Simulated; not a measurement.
**Single-point calculation, with input and output: EuS (part 2 of 2)**

EuS (Fm-3m, 4 atoms in the cell); DFT PBE+U+J, scalar-relativistic, plane waves, PAW, U = 5 eV, J = 0.9 eV on Eu atom 1 f; U = 5 eV, J = 0.9 eV on Eu atom 3 f, spin-polarised; cutoff 420 eV, 6×6×6 k-mesh, Gaussian smearing of 0.05 eV, collinear spins. The structure was built on a prototype by a generator; it need not be a known phase. It belongs to a series of runs on one base structure; here: from atoms, default search.

**Output, continued**
```
SCF iter   1: F=—  HF=-19345.739285 eV  |F-HF|=—  |Δ(HF+E_count)|=         —  Δρ=2.16e-6 (↑2.16e-6 ↓2.12e-6)  dr2=1.16e-8  dr2_m=1.81e-9  M=-0.016 μB ∫|m|=13.853 μB  ethr=2.52e-11  ⟨swp⟩=1.0  Hψ=21554  notcnv=0
preconditioner: auto → Kerker (q_TF=auto, 2.375 Å⁻¹)  [metal: Δε(μ)=0.001 eV  Ē_g=11.364 eV  σ=0.050 eV  W_gap=0.01  n_scr=28 (ndim 8)  ℏωp=23.4 eV  f_vac=0.000  D(μ)=5.64/eV (n_scr^D=48)]
spin=Collinear: Kerker preconditioning applied to the charge; magnetization (m = ρ↑ − ρ↓) channel mixes plain (no charge-response kernel on spin).
SCF iter   2: F=—  HF=-19345.739349 eV  |F-HF|=—  |Δ(HF+E_count)|=   6.37e-5  Δρ=1.50e-3 (↑1.22e-3 ↓1.50e-3)  dr2=4.70e-3  dr2_m=9.36e-4  M=-0.063 μB ∫|m|=13.854 μB  ethr=2.17e-6  ⟨swp⟩=1.4  Hψ=16114  notcnv=0
SCF iter   3: F=—  HF=-19345.739285 eV  |F-HF|=—  |Δ(HF+E_count)|=   6.40e-5  Δρ=1.93e-4 (↑1.64e-4 ↓1.93e-4)  dr2=8.25e-5  dr2_m=1.55e-5  M=-0.029 μB ∫|m|=13.853 μB  ethr=2.17e-6  ⟨swp⟩=1.0  Hψ=10414  notcnv=0
SCF iter   4: F=—  HF=-19345.739285 eV  |F-HF|=—  |Δ(HF+E_count)|=   3.95e-7  Δρ=3.24e-5 (↑3.00e-5 ↓3.24e-5)  dr2=2.51e-6  dr2_m=4.72e-7  M=-0.018 μB ∫|m|=13.853 μB  ethr=3.47e-7  ⟨swp⟩=1.0  Hψ=10346  notcnv=0
SCF iter   5: F=—  HF=-19345.739285 eV  |F-HF|=—  |Δ(HF+E_count)|=   1.76e-8  Δρ=7.36e-6 (↑5.03e-6 ↓7.36e-6)  dr2=1.20e-7  dr2_m=1.79e-8  M=-0.018 μB ∫|m|=13.853 μB  ethr=1.06e-8  ⟨swp⟩=1.0  Hψ=10337  notcnv=0
SCF iter   6: F=—  HF=-19345.739285 eV  |F-HF|=—  |Δ(HF+E_count)|=   1.69e-9  Δρ=7.56e-6 (↑7.03e-6 ↓7.56e-6)  dr2=1.41e-7  dr2_m=2.59e-8  M=-0.018 μB ∫|m|=13.853 μB  ethr=4.53e-10  ⟨swp⟩=1.5  Hψ=10455  notcnv=0
SCF iter   7: F=-19345.739285 eV  HF=-19345.739285 eV  |F-HF|=9.83e-9  |Δ(HF+E_count)|=   1.76e-9  Δρ=2.16e-6 (↑2.12e-6 ↓2.16e-6)  dr2=1.18e-8  dr2_m=2.27e-9  M=-0.018 μB ∫|m|=13.853 μB  ethr=2.17e-10  ⟨swp⟩=1.0  Hψ=10336  notcnv=0
Symmetry: 2 space group operations
k-points: 112 of 216
the translation (0, 0, 0.5) carries every atom to within crystal.symmetry.tolerance of an atom of its element with the starting moment reversed, but both spin channels are solved: the run starts from a saved state that isn't shown to keep it, or this solve from the single point that its walk made first
iter 1 solved again at ethr=2.52e-11 eV; its pass at ethr=2.17e-6 eV (dr2=1.16e-8 eV) is discarded
SCF iter   1: F=—  HF=-19345.739285 eV  |F-HF|=—  |Δ(HF+E_count)|=         —  Δρ=2.16e-6 (↑2.16e-6 ↓2.12e-6)  dr2=1.16e-8  dr2_m=1.81e-9  M=-0.016 μB ∫|m|=13.853 μB  ethr=2.52e-11  ⟨swp⟩=1.0  Hψ=35284  notcnv=0
spin=Collinear: Kerker preconditioning applied to the charge; magnetization (m = ρ↑ − ρ↓) channel mixes plain (no charge-response kernel on spin).
SCF iter   2: F=—  HF=-19345.739331 eV  |F-HF|=—  |Δ(HF+E_count)|=   4.58e-5  Δρ=1.05e-3 (↑1.05e-3 ↓2.11e-4)  dr2=1.30e-3  dr2_m=2.55e-4  M=-0.010 μB ∫|m|=13.857 μB  ethr=2.17e-6  ⟨swp⟩=1.6  Hψ=28624  notcnv=0
SCF iter   3: F=—  HF=-19345.739239 eV  |F-HF|=—  |Δ(HF+E_count)|=   9.17e-5  Δρ=1.24e-4 (↑1.24e-4 ↓8.12e-5)  dr2=2.00e-5  dr2_m=4.98e-6  M=-0.021 μB ∫|m|=13.853 μB  ethr=2.17e-6  ⟨swp⟩=1.5  Hψ=17408  notcnv=0
SCF iter   4: F=—  HF=-19345.739283 eV  |F-HF|=—  |Δ(HF+E_count)|=   4.36e-5  Δρ=8.25e-6 (↑7.96e-6 ↓8.25e-6)  dr2=1.97e-7  dr2_m=3.01e-8  M=-0.018 μB ∫|m|=13.853 μB  ethr=1.05e-7  ⟨swp⟩=1.4  Hψ=17319  notcnv=0
SCF iter   5: F=—  HF=-19345.739303 eV  |F-HF|=—  |Δ(HF+E_count)|=   2.05e-5  Δρ=1.99e-4 (↑1.95e-4 ↓1.99e-4)  dr2=1.04e-4  dr2_m=1.87e-5  M=-0.018 μB ∫|m|=13.853 μB  ethr=8.37e-10  ⟨swp⟩=1.7  Hψ=33420  notcnv=0
SCF iter   6: F=—  HF=-19345.739378 eV  |F-HF|=—  |Δ(HF+E_count)|=   7.43e-5  Δρ=3.17e-5 (↑3.17e-5 ↓2.63e-5)  dr2=1.76e-6  dr2_m=3.04e-7  M=-0.008 μB ∫|m|=13.852 μB  ethr=4.29e-7  ⟨swp⟩=1.6  Hψ=20674  notcnv=0
SCF iter   7: F=—  HF=-19345.739381 eV  |F-HF|=—  |Δ(HF+E_count)|=   3.34e-6  Δρ=1.51e-4 (↑1.45e-4 ↓1.51e-4)  dr2=6.13e-5  dr2_m=1.02e-5  M=-0.009 μB ∫|m|=13.852 μB  ethr=7.11e-9  ⟨swp⟩=1.7  Hψ=22762  notcnv=0
SCF iter   8: F=—  HF=-19345.739381 eV  |F-HF|=—  |Δ(HF+E_count)|=   2.84e-7  Δρ=2.75e-5 (↑2.46e-5 ↓2.75e-5)  dr2=1.98e-6  dr2_m=3.12e-7  M=-0.004 μB ∫|m|=13.852 μB  ethr=2.44e-7  ⟨swp⟩=1.0  Hψ=17024  notcnv=0
SCF iter   9: F=—  HF=-19345.739381 eV  |F-HF|=—  |Δ(HF+E_count)|=   2.22e-7  Δρ=1.32e-5 (↑1.30e-5 ↓1.32e-5)  dr2=4.94e-7  dr2_m=7.69e-8  M=-0.002 μB ∫|m|=13.852 μB  ethr=7.80e-9  ⟨swp⟩=1.9  Hψ=17944  notcnv=0
SCF iter  10: F=-19345.739381 eV  HF=-19345.739381 eV  |F-HF|=2.70e-9  |Δ(HF+E_count)|=   7.12e-8  Δρ=1.13e-6 (↑1.01e-6 ↓1.13e-6)  dr2=3.23e-9  dr2_m=1.44e-10  M=-0.001 μB ∫|m|=13.852 μB  ethr=2.17e-10  ⟨swp⟩=2.3  Hψ=22274  notcnv=0
SCF converged after 11 iterations
Stability not told: the lowest value that the SCF's own minimisation read on its close, 8.6e-2 (residual 4.3e-3), is positive but too near zero to vouch for directions that it does not look along: no lower mode is shown, and none is ruled out
Magnetization: -0.0160 μB (22.9920 up, 23.0080 down)
Absolute magnetization: 13.8530 μB (∫|ρ↑−ρ↓|, with the PAW one-centre terms)
Spin contamination: 6.8495 ħ² per cell (⟨S²⟩ above its minimum at these occupations)
Per-site moments (μB) at R_I (Å): [(6.70558538741466, 1.228632021375), (-0.00013431468026782237, 1.228632021375), (-6.7152774863446965, 1.228632021375), (-0.00013431468026796464, 1.228632021375)]
Free energy (F): -19345.739285 eV
Harris-Foulkes:  -19345.739285 eV  (|F-HF|=8.92e-9)
Internal energy: -19345.732240 eV  (E = F + TS)
E sigma→0 (E₀):  -19345.735762 eV
Entropy (-TS):   -0.007045 eV (-1.761 meV/atom)
Fermi energy:    10.453355 eV
--- Per-component energies (eV) ---
  E_band       = -17.767884
  E_kinetic    = 920.415315
  E_local      = -4295.735921  (includes V_loc(G=0)·N_el)
  E_nonlocal   = 996.936303
  E_hartree    = 1697.712895
  E_xc         = -552.628527
  E_vxc        = -585.709472  (∫ρ·V_xc dr)
  E_hubbard    = -0.053372  (on-site DFT+U / exact-exchange correction)
  E_vhub       = -0.106745  (the Hubbard potential's part of the band-sum identity)
  E_paw        = -13973.092169  (= ΣΔE_a)
  E_vpaw       = -448.992865  (= ΣTr[D̂ρ^β])
  E_aug_tail   = 0.000003  (compensation charges beyond the density's cutoff)
  E_ewald      = -4139.286767
  E_smearing   = -0.007045  (= −TS)
  E_closure    = 0.000000  (closes the sum)
  Σ components = -19345.739285   (vs F -19345.739285, Δ=0.00e0)
--- DFT+U+J on-site energies (Liechtenstein; amf double counting; per corrected site; eV) ---
  site 0 (l=f): U=5.0000  J=0.9000  Tr N=6.8264  E_int=82.129249  E_dc=82.159858  E_U=-0.030608
  site 2 (l=f): U=5.0000  J=0.9000  Tr N=6.8369  E_int=82.385506  E_dc=82.408270  E_U=-0.022763
--- Forces (eV/Å), atoms counted from 1 ---
  atom   1  Eu     0.00000000    -0.00000000     0.00000000
  atom   2  S     -0.00387762     0.00908191    -0.00908191
  atom   3  Eu     0.00000000    -0.00000000     0.00000000
  atom   4  S      0.00387762    -0.00908191     0.00908191
  max |Σ_I F_I| component: 1.73e-18 eV/Å
--- Stress (GPa, compression-positive) ---
       -2.652730       0.066670      -0.066670
        0.066674      -2.691128      -0.060922
       -0.066674      -0.060922      -2.691128
  P = ⅓ Tr σ = -2.6783 GPa (-26.783 kbar)
--- Band table (eV; the first three rows and the last of 136) ---
  k-point 0 ↑: bands = ["-31.2029", "-28.1085", "-10.0792", "-9.9060", "-9.8961", "-7.8215", "-7.5801", "-7.5729", "-3.1179", "-2.2219", "5.0928", "6.5444", "6.5461", "7.6359", "7.6369", "7.6750", "9.6647", "9.7194", "9.8216", "9.9260", "9.9706", "10.0721", "10.5275", "11.4568", "11.7409", "11.7439", "11.7463", "12.6389", "12.6404", "13.2276", "14.0188", "14.4562", "14.4653", "14.5134", "14.5283", "14.5650"]
  k-point 1 ↑: bands = ["-31.2029", "-28.1085", "-10.0765", "-9.9060", "-9.8961", "-7.8297", "-7.5802", "-7.5729", "-3.0589", "-2.2833", "5.2220", "6.6020", "6.6046", "7.3789", "7.5407", "7.5739", "9.6582", "9.7167", "9.8118", "9.9254", "9.9417", "10.0484", "10.5056", "11.6576", "11.8485", "11.8541", "11.8789", "12.8537", "12.8592", "12.9173", "14.1146", "14.1228", "14.2809", "14.4902", "14.5313", "14.6421"]
  k-point 2 ↑: bands = ["-31.2029", "-28.1085", "-10.0710", "-9.9060", "-9.8960", "-7.8461", "-7.5803", "-7.5730", "-2.8987", "-2.4480", "5.5892", "6.7675", "6.7730", "6.7937", "7.3025", "7.3249", "9.6468", "9.7115", "9.7905", "9.9132", "9.9242", "10.0123", "10.4717", "11.6697", "12.1242", "12.1296", "12.4114", "12.7772", "13.3856", "13.4087", "13.5413", "13.5418", "14.3726", "14.5230", "14.5755", "14.6645"]
  k-point 67 ↓: bands = ["-31.1506", "-28.1458", "-10.0645", "-9.9719", "-9.9335", "-7.9211", "-7.7586", "-7.7236", "-2.5825", "-2.3972", "5.6519", "6.0473", "6.5943", "6.7145", "6.8236", "7.0371", "9.7326", "9.7853", "9.8778", "9.9204", "9.9436", "9.9846", "10.3147", "10.9570", "12.2587", "13.3995", "13.7782", "14.0674", "14.2466", "14.4332", "14.5391", "14.5542", "14.6180", "14.6759", "14.6935", "15.0062"]
Occupation matrices written to [file]
--- Löwdin populations: 4 sites ---
  site symbol       q [e]    m [muB]
     0     Eu     16.7079     6.8883
     1      S      6.2541     0.0003
     2     Eu     16.7120    -6.9048
     3      S      6.2541     0.0003
  spilling = 0.001564 (of n_electrons = 46.000000)
--- Occupation matrices: 2 shells (run DFT+U table (all-electron-ortho-atomic); ε = 6.62e-3) ---
  Eu0 f_4F: site group Oh (m-3m); on the run's cell D3d (-3m)
  Eu0 f_4F up     Tr n = 6.7989  λ = 0.860 0.983 0.988 0.990 0.990 0.994 0.994  [z3 0.48 (T1u 0.97) T1u(0.97)/Eu(0.98) | 6× xyz 0.17 (T2u 0.49) T2u(0.49)/Eu(0.50)]
  Eu0 f_4F dn     Tr n = 0.0275  λ = 0.001 0.002 0.003 0.003 0.006 0.006 0.006  [7× z3 0.14 (T1u 0.43) T1u(0.43)/Eu(0.57)]
  Eu2 f_4F: site group Oh (m-3m); on the run's cell D3d (-3m)
  Eu2 f_4F up     Tr n = 0.0271  λ = 0.001 0.002 0.003 0.003 0.006 0.006 0.006  [7× z3 0.14 (T1u 0.43) T1u(0.43)/Eu(0.57)]
  Eu2 f_4F dn     Tr n = 6.8098  λ = 0.878 0.981 0.986 0.988 0.990 0.993 0.993  [x(x2-3y2) 0.33 (T1u 0.99) T1u(0.99)/Eu(0.98) | 6× xyz 0.17 (T2u 0.50) T2u(0.50)/Eu(0.50)]
  Tr n, λ and their labels are of the run-group-symmetrised matrices; stabiliser: 4 of 48 elements of G0×{1,Θ} (closed), max defect 4.8e-15 at τ = 1.4e-3
```

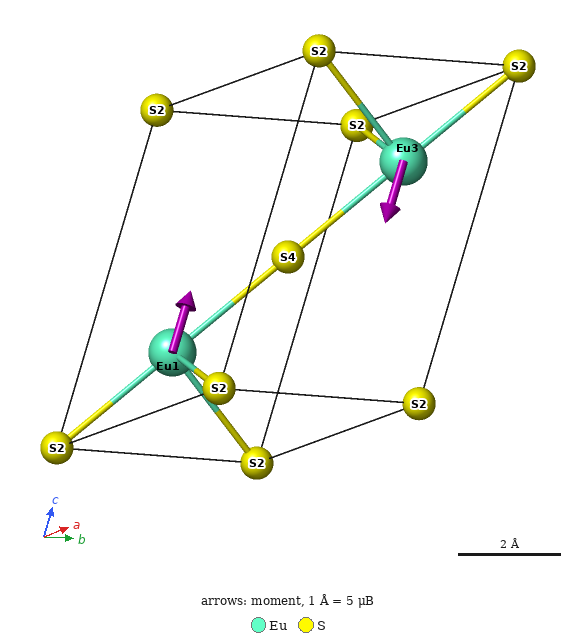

Magnetic moments of the sites as pink arrows (ball-and-stick view of the reduced cell, seen at an oblique angle; atoms are numbered from 1 in the order of the input); small moments hardly show. The run is collinear, so the axis drawn is arbitrary. Site moments: Eu3 (−6.72 μB); Eu1 (6.71 μB). They are counted near the atoms and needn't add up to the moment of the cell.

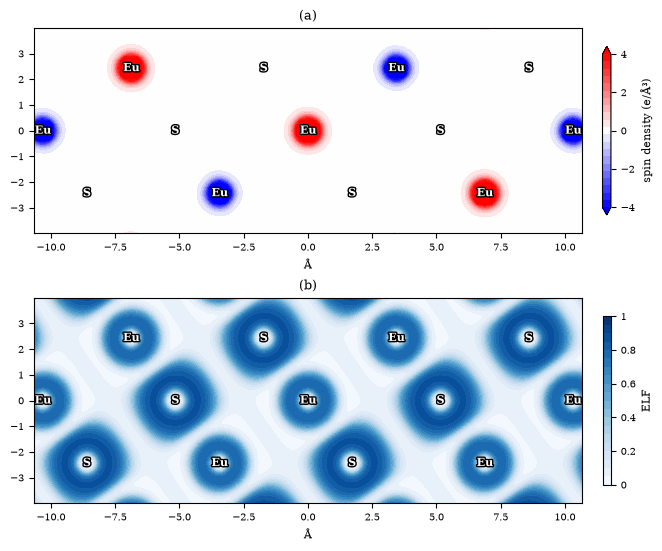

(a) spin density (up minus down); (b) ELF on the (110) plane of the conventional cell of the magnetic structure. Atoms in the plane: Eu and S. Eu–S (2.98 Å): the ELF peaks at about 0.85 in the valence shell of S, 0.9 Å from its nucleus, and drops to about 0.10 between the two atoms; no shared pair; the contact is polar. The strong features right at Eu lie inside the PAW spheres (semicore, d or f shells) and say nothing about bonding. The cell of the calculation (4 atoms) carries 0.0 μB net. In a PAW calculation such maps are meaningful between the atoms, not at the nuclei.

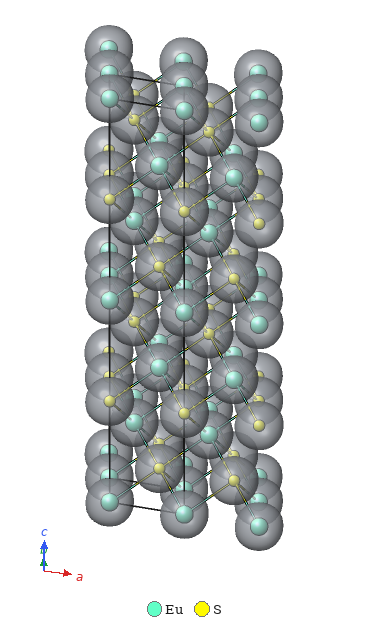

Isosurface of the valence electron density at 0.3 e/Å³ (grey), seen at an oblique angle. Sticks mark near contacts. The outline is the cell set on symmetry axes of the magnetic structure. At this value the density breaks into separate islands; it holds about 80 % of the electrons treated as valence (semicore included). It is pinched off along the Eu–S (2.98 Å) contacts. On the grid the lowest density along these lines, outside the cores, is 0.19 e/Å³ (Eu–S, 2.98 Å).

The run was set up as follows.

**Input**
```yaml
crystal:
  lattice:
    - [0.0, 2.97850187, 2.97850187]
    - [2.97850187, 0.0, 2.97850187]
    - [5.95700374, 5.95700374, 0.0]
  atoms:
    - { symbol: Eu, position: [0.5, 0.5, 0.25], spin: 7.0 }
    - { symbol: S, position: [0.0, 0.0, 0.0] }
    - { symbol: Eu, position: [0.5, 0.5, 0.75], spin: -7.0 }
    - { symbol: S, position: [0.0, 0.0, 0.5] }
basis:
  ecutwfc: 420
  ecutrho_ratio: 4
kpoints:
  mp_grid: { grid: [6, 6, 6] }
hamiltonian:
  xc: pbe
  hubbard:
    sites:
      - { site: 0, l: f, u: 5.0, j: 0.9 }
      - { site: 2, l: f, u: 5.0, j: 0.9 }
    double_counting: amf
scf:
  occupations: { method: gaussian, width: 0.05 }
output:
  forces: true
  stress: true
  eigenvalues: true
  populations: true
  hubbard: { sites: [{ site: 0, l: f }, { site: 2, l: f }] }
  write_density: true
  write_potential: true
  elf: true
  volumetric_format: npy
magnetization:
  spin_polarized: true
```

Command:
```bash
dft run input.yaml --threads 4 --pin off --max-ram 6144MiB --backend cpu --events-out ev --progress --plain --runs-dir out
```

**Results in brief**

```csv
quantity,value
outcome,converged
space group (tolerance 0.01 Å),Fm-3m (225)
electrons treated,46
free energy,−19345.7393 eV
Fermi energy,10.453 eV
gap on the k-point mesh,none (metallic)
net moment of the cell,−0.02 μB
integrated absolute moment,13.85 μB
pressure,−2.68 GPa
largest force (length of the vector),0.013 eV/Å
hardware,"4 threads of Arm Neoverse V2, 24 GiB of memory available, shared host"
wall time,4.9 min (CPU time 19 min)
peak memory,2.2 GiB
```

**Notes**

The program warns: no lower state was ruled out. DFT+U on an f shell has many self-consistent states, and spin–orbit coupling is left out here.
